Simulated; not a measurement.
**Ge: single-point calculation**

The run: single-point calculation of Ge (Fm-3m, 1 atom in the cell). Method and program: DFT, r2SCAN, plane waves, PAW, no spin polarisation.

The structure is a generated one, with these elements put on the sites of a known structure type; it need not be a known phase. Figures and captions count atoms from 1; the log counts them from 0 in places.

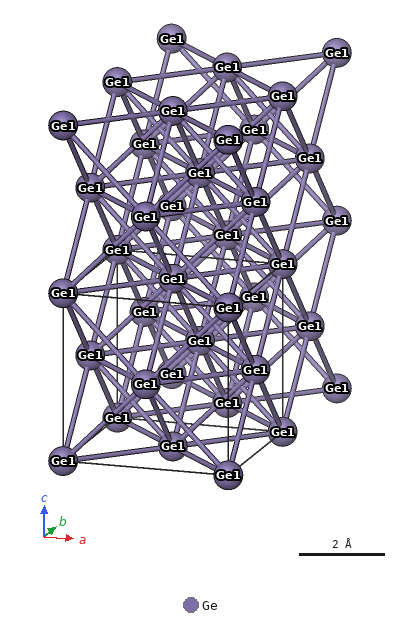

Fig. 1: The input geometry (ball-and-stick view of the cell 4 times as large as that of the calculation, set on its symmetry axes, repeated 1 × 2 × 2, seen slightly off an axis; atoms are numbered from 1 in the order of the input). Near neighbours in the crystal (not all of them lie inside the picture): Ge has 12 Ge at 2.90 Å.

**Results in brief**

| quantity | value |
| --- | --- |
| outcome | converged |
| space group (tolerance 0.01 Å) | Fm-3m (225) |
| electrons treated | 14 |
| free energy | −4304.5696 eV |
| Fermi energy | 15.158 eV |
| pressure | −5.86 GPa |
| largest force (length of the vector) | under 0.001 eV/Å |
| hardware | 1 thread of AMD EPYC (Zen 5), 128 GiB of memory available, shared host |
| peak memory | 0.35 GiB |

Settings noted for this run: kpoints.mp_grid.grid set to [2, 2, 2] (from [7, 7, 7]). These settings are looser than, or depart from, a standard set-up, so the numbers are not reference values for this system.

**The input**
```yaml
crystal:
  lattice:
    - [0.0, 2.053328, 2.053328]
    - [2.053328, 0.0, 2.053328]
    - [2.053328, 2.053328, 0.0]
  atoms:
    - { symbol: Ge, position: [0.0, 0.0, 0.0] }
  symmetry: { tolerance: 0.0003 }
kpoints:
  mp_grid: { grid: [2, 2, 2], shift: [0, 0, 0] }
magnetization:
  spin_polarized: false
scf:
  occupations: { method: fermi_dirac }
hamiltonian:
  pseudopotentials: { kind: paw }
  xc: r2scan
basis:
  ecutwfc: 500
output:
  forces: true
  stress: true
  eigenvalues: true
  write_density: true
  write_potential: true
  elf: true
  volumetric_format: npy
```

Launch command:
```bash
dft run input.yaml --threads 1 --pin off --max-ram 2560MiB --backend cpu --events-out ev --progress --plain --runs-dir out
```

**The program's output**
```
Engine: dft, x86_64-unknown-linux-gnu
Pseudopotentials: kind: paw
Pseudopotential: Ge, paw, valence charge 14, recommended cutoff 500 eV (meta_gga), Ge.paw
Functional definition: r2SCAN
  parameter k0 = 0.174
  parameter k1 = 0.065
  parameter a1 = 4.9479
  exchange = r2scan_x(k0 = k0, k1 = k1, a1 = a1)
  correlation = r2scan_c
Crystal: 1 atoms, lattice volume = 17.314 Å³
Basis set: ecut = 500 eV, 459 PW (Γ), exchange–correlation on 96×96×96 points (64 copies of the dense FFT grid, shifted against one another)
Bands: 11, of which v1, the nominal top of the filled ones, is band 7 counted from 1 (6 counted from 0)
Symmetry: 48 space group operations
Space group: Fm-3m (ITA 225), of the structure as read, at distance tolerance 7.8e-4 Å
k-points: 3 of 8
Non-local potential: Ge, projectors of the file, l = 0: 2, l = 1: 2, l = 2: 3, l = 3: 1
PAW form: soft (Blöchl's): semilocal exchange-correlation on the pseudo side does not see the compensation charge
PAW frozen core: Ge, regenerated for the run's functional (the file was generated under x = pbe(κ = 0.804, μ = 0.2195149727645171), c = pbe(β = 0.06672455060314922))
PAW one-centre angular grid: Ge, 590 points (default); XC on 160 Gauss nodes
Initial density: superposition of atomic densities (neutral atoms: chi_scale 0, normalization atom), corrected by the library's trained network
Initial wavefunctions: pseudopotential atomic-orbital guess
Functional: x = r2scan, c = r2scan; τ floored in thin density (d = 2e-4 eV/Å³)
SCF iter   1: F=—  HF=-4304.563196 eV  |F-HF|=—  |Δ(HF+E_count)|=         —  Δρ=3.99e-3  dr2=1.24e-3  dr2_τ=2.73e-4  ethr=1.77e-3  ⟨swp⟩=5.0  Hψ=174  notcnv=0
preconditioner: auto → none  [insulator: Δε(μ)=8.029 eV  Ē_g=29.615 eV  σ=0.100 eV  W_gap=0.83  n_scr=0 (ndim 8)  ℏωp=33.4 eV  f_vac=0.000  D(μ)=2.08/eV (n_scr^D=26)  ε∞_Penn≈2.3]
SCF iter   2: F=—  HF=-4304.568811 eV  |F-HF|=—  |Δ(HF+E_count)|=   5.61e-3  Δρ=1.50e-3  dr2=2.52e-4  dr2_τ=8.97e-6  ethr=8.85e-6  ⟨swp⟩=2.0  Hψ=89  notcnv=0  defer=1
SCF iter   3: F=—  HF=-4304.569356 eV  |F-HF|=—  |Δ(HF+E_count)|=   5.45e-4  Δρ=8.28e-4  dr2=8.12e-5  dr2_τ=1.57e-6  ethr=1.80e-6  ⟨swp⟩=3.0  Hψ=55  notcnv=0  defer=1
SCF iter   4: F=—  HF=-4304.569593 eV  |F-HF|=—  |Δ(HF+E_count)|=   2.37e-4  Δρ=1.99e-4  dr2=4.40e-6  dr2_τ=1.09e-7  ethr=5.80e-7  ⟨swp⟩=2.0  Hψ=39  notcnv=0  defer=1
iter 5 did not close the SCF: its close was put off for the readings that it lacked (scf_convergence_deferred on its scf_iter line)
SCF iter   5: F=-4304.569604 eV  HF=-4304.569604 eV  |F-HF|=7.24e-8  |Δ(HF+E_count)|=   1.11e-5  Δρ=2.05e-5  dr2=3.76e-8  dr2_τ=1.76e-9  ethr=3.14e-8  ⟨swp⟩=2.0  Hψ=39  notcnv=0  defer=1
SCF iter   6: F=-4304.569604 eV  HF=-4304.569604 eV  |F-HF|=1.39e-9  |Δ(HF+E_count)|=   8.46e-8  Δρ=3.02e-6  dr2=8.80e-10  dr2_τ=1.35e-11  ethr=2.69e-10  ⟨swp⟩=6.0  Hψ=175  notcnv=0
SCF 1 converged in 6 iterations: F = -4304.569604 eV  dr2 = 8.80e-10
  greatest PAW one-centre occupation: 0.998 electrons in one spin orbital (limit 2), on the Ge atom at site 0 (counted from 0), in its partial waves of l = 2
SCF converged after 6 iterations
Free energy (F): -4304.569604 eV
Harris-Foulkes:  -4304.569604 eV  (|F-HF|=1.39e-9)
Internal energy: -4304.502020 eV  (E = F + TS)
E sigma→0 (E₀):  -4304.535812 eV
Entropy (-TS):   -0.067584 eV (-67.584 meV/atom)
Fermi energy:    15.158247 eV
--- Per-component energies (eV) ---
  E_band       = -107.001488
  E_kinetic    = 109.204750
  E_local      = -2057.326823  (includes V_loc(G=0)·N_el)
  E_nonlocal   = 415.751034
  E_hartree    = 903.781117
  E_xc         = -69.901470
  E_vxc        = -69.365724  (∫ρ·V_xc dr)
  E_paw        = -2029.434244  (= ΣΔE_a)
  E_vpaw       = -316.906858  (= ΣTr[D̂ρ^β])
  E_aug_tail   = 0.000016  (compensation charges beyond the density's cutoff)
  E_vtau       = 4.078922  (kinetic-family band-sum trace: ∫τ·v_τ [+ j·A + Jᵃ·Aᵃ] dr)
  E_ewald      = -1575.490634
  E_core_change = -1.085766  (= ΣΔE_core)
  E_smearing   = -0.067584  (= −TS)
  E_closure    = -0.000000  (closes the sum)
  Σ components = -4304.569604   (vs F -4304.569604, Δ=0.00e0)
--- Forces (eV/Å), atoms counted from 1 ---
  atom   1  Ge    -0.00000000    -0.00000000     0.00000000
  max |Σ_I F_I| component: 1.08e-27 eV/Å
--- Stress (GPa, compression-positive) ---
       -5.863156       0.000000      -0.000000
        0.000000      -5.863156       0.000000
       -0.000000       0.000000      -5.863156
  P = ⅓ Tr σ = -5.8632 GPa (-58.632 kbar)
--- Band table (eV) ---
  k-point 0: bands = ["-13.1226", "-13.1226", "-13.1226", "-13.0526", "-13.0526", "-2.3152", "22.8248", "22.8248", "22.8248", "27.6546", "27.6546"]
  k-point 1: bands = ["-13.1344", "-13.1173", "-13.1173", "-12.9875", "-12.9875", "3.9441", "5.9227", "20.3530", "20.3530", "26.1766", "26.1766"]
  k-point 2: bands = ["-13.2073", "-13.1600", "-12.9927", "-12.9711", "-12.9711", "6.7840", "7.3088", "15.3192", "15.3192", "19.4643", "19.7975"]
```

**File rho_z.tsv**
```
# z_ang	rho[e/angstrom^3]
# format = dft-planar-average/11
# lattice	0.000000000	2.053328000	2.053328000
# lattice	2.053328000	0.000000000	2.053328000
# lattice	2.053328000	2.053328000	0.000000000
# sites	1
# site	32	0.000000000	0.000000000	0.000000000
0.000000	2.579607e0
0.120994	2.354771e0
0.241987	1.816810e0
0.362981	1.238773e0
0.483974	8.036797e-1
0.604968	5.385755e-1
0.725961	3.911845e-1
0.846955	3.070477e-1
0.967948	2.552568e-1
1.088942	2.224267e-1
1.209935	2.017899e-1
1.330929	1.898869e-1
1.451922	1.859133e-1
1.572916	1.898869e-1
1.693909	2.017899e-1
1.814903	2.224267e-1
1.935896	2.552568e-1
2.056890	3.070477e-1
2.177883	3.911845e-1
2.298877	5.385755e-1
2.419870	8.036797e-1
2.540864	1.238773e0
2.661857	1.816810e0
2.782851	2.354771e0
```

**File v_z.tsv**
```
# z_ang	v_es[eV]	v_tot[eV]
# format = dft-planar-average/11
# xc	r2scan
# density_cutoff_ev	2000
# datasets	Ge=:simpson_from_first_knot:soft:shift=0
# lattice	0.000000000	2.053328000	2.053328000
# lattice	2.053328000	0.000000000	2.053328000
# lattice	2.053328000	2.053328000	0.000000000
# sites	1
# site	32	0.000000000	0.000000000	0.000000000
0.000000	-5.303199e-1	-1.402439e1
0.120994	-3.131187e-1	-1.373584e1
0.241987	3.196964e-1	-1.295384e1
0.362981	1.314120e0	-1.173945e1
0.483974	2.592379e0	-1.008674e1
0.604968	4.080864e0	-8.131521e0
0.725961	5.726774e0	-6.028548e0
0.846955	7.468013e0	-3.826514e0
0.967948	9.165971e0	-1.659408e0
1.088942	1.059787e1	2.173581e-1
1.209935	1.157882e1	1.579845e0
1.330929	1.210474e1	2.350977e0
1.451922	1.226948e1	2.593247e0
1.572916	1.210474e1	2.350977e0
1.693909	1.157882e1	1.579845e0
1.814903	1.059787e1	2.173581e-1
1.935896	9.165971e0	-1.659408e0
2.056890	7.468013e0	-3.826514e0
2.177883	5.726774e0	-6.028548e0
2.298877	4.080864e0	-8.131521e0
2.419870	2.592379e0	-1.008674e1
2.540864	1.314120e0	-1.173945e1
2.661857	3.196964e-1	-1.295384e1
2.782851	-3.131187e-1	-1.373584e1
```

The run behind this needed 0.43 s on one thread of AMD EPYC 9R45 (Zen 5). The machine was shared, and the program was a development build.
